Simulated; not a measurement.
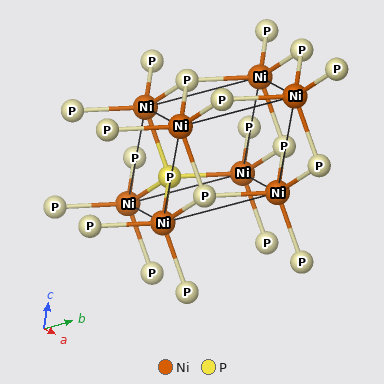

View slightly off an axis, drawn as a ball-and-stick model. The simulation cell is drawn as a box. Neighbours across the faces are drawn wherever a bond reaches them, in fainter colours.

```
CELL_PARAMETERS angstrom
0.00000 2.49871 2.49871
2.49871 0.00000 2.49871
2.49871 2.49871 0.00000
ATOMIC_POSITIONS crystal
Ni 0.00000 0.00000 0.00000
P 0.25000 0.25000 0.25000
```

Theory: DFT r2SCAN, scalar-relativistic, plane waves, PAW. Numerical settings: wavefunction cutoff 500 eV, k-point mesh 12×12×12, Gaussian smearing of 0.05 eV, collinear spins.

**Give the Bader charge of each element.**

Ni +0.16 e; P -0.16 e. Little charge moves, as in a metallic or covalent solid.

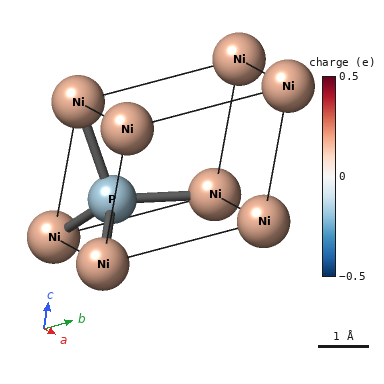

The atoms coloured by those charges.

Starting structure: a structure type filled with these elements by a generator (whether the compound takes this form wasn't checked). Earlier steps of the study, as a rule a relaxation of our own, may have changed the cell and positions, so they can lie some per cent off the listed ones. It went into a calculation with the program.

Time and hardware: the run behind this (2 atoms in its input, 3 SCF iterations) needed 47 s on 2 threads of Arm Neoverse V2, with a peak memory of 0.48 GiB. Command: `dft run input.yaml --threads 2 --pin off --max-ram 2662MiB --backend cpu --events-out ev --progress --plain --runs-dir out`. The host was shared with other jobs. The program was a development build.
